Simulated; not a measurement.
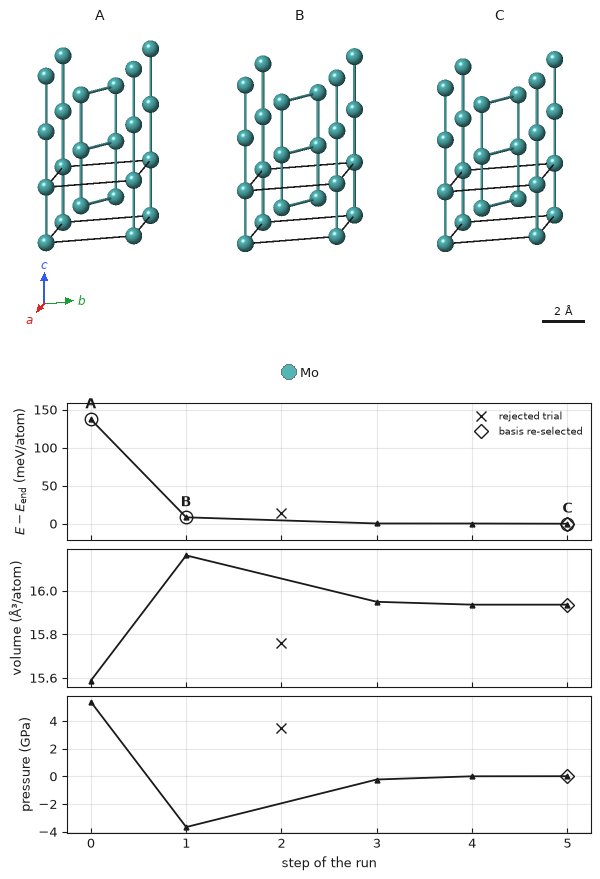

Frames of a relaxation of solid Mo (a generated structure, set up in P6/mmm), marked on the history of the run. The picture is a ball-and-stick view of the cell of the calculation, repeated 1 × 1 × 3 with one cell outlined, seen slightly off an axis.

Phase: omega (AlB2-type).

All numbers below come from DFT, r2SCAN, plane waves (500 eV) with PAW, scalar-relativistic.

Input
```yaml
crystal:
  lattice:
    - [4.4494349246, 0.0, 0.0]
    - [-2.2247174623, 3.8533236772, 0.0]
    - [0.0, 0.0, 2.7275036088]
  atoms:
    - { symbol: Mo, position: [0.0, 0.0, 0.0] }
    - { symbol: Mo, position: [0.3333333333, 0.6666666667, 0.5] }
    - { symbol: Mo, position: [0.6666666667, 0.3333333333, 0.5] }
hamiltonian:
  xc: r2scan
  pseudopotentials:
    kind: paw
    paw:
      Mo: "pseudopotentials/Mo.paw"
basis:
  ecutwfc: 500
  fft_grid_basis: typed
kpoints:
  mp_grid: { grid: [8, 8, 11], shift: [0, 0, 0] }
magnetization:
  spin_polarized: false
scf:
  occupations: { method: fermi_dirac, width: 0.1 }
relax:
  max_steps: 60
  f_tol: 0.01
  cell: {}
```

Run as
```bash
dft run input.yaml --threads 1 --pin off --max-ram 3584MiB --backend cpu --events-out ev --progress --plain --runs-dir out
```

**Describe the path.**

The energy falls by 137 meV per atom in 3 accepted moves (5 points after the start). All forces vanish by symmetry, so only the cell relaxes. The pressure goes from 5.38 to 0.02 GPa. The line search rejected the trial step at point 2 of the run, counted from 0. The SCF was repeated once at an unchanged geometry on a basis and grid sized afresh for the cell, which shifted the energy by 0.3 meV per atom at most. No atom moves by more than 0.005 Å relative to the cell. The volume changes by +2.2 %, with a = b 4.449 → 4.655 Å (+4.6 %), c 2.728 → 2.548 Å (−6.6 %). Near-neighbour distances that change, for instance: Mo1–Mo1 2.728 → 2.548 Å, Mo2–Mo3 2.569 → 2.688 Å, Mo1–Mo2 2.908 → 2.974 Å. The space group stays P6/mmm (No. 191). Cost: 67 s on 1 thread of Intel(R) Xeon(R) Platinum 8259CL CPU @ 2.50GHz (Skylake/Cascade Lake) (shared host), peak memory 0.67 GiB. Energy changes below include the shifts from bases selected anew. From step 0 to 1: volume +3.7 %, energy −129 meV per atom. From step 1 to 5: volume −1.4 %, energy −8.4 meV per atom.

| step | E − E(0), meV/atom | pressure, GPa | volume, Å³/atom | note |
| --- | --- | --- | --- | --- |
| 0 | 0.00 | 5.38 | 15.588 |  |
| 1 | -128.84 | -3.66 | 16.163 |  |
| 2 | -123.08 | 3.51 | 15.763 | rejected |
| 3 | -136.93 | -0.22 | 15.950 |  |
| 4 | -136.98 | 0.01 | 15.937 |  |
| 5 | -137.26 | 0.02 | 15.937 | same geometry, new basis |
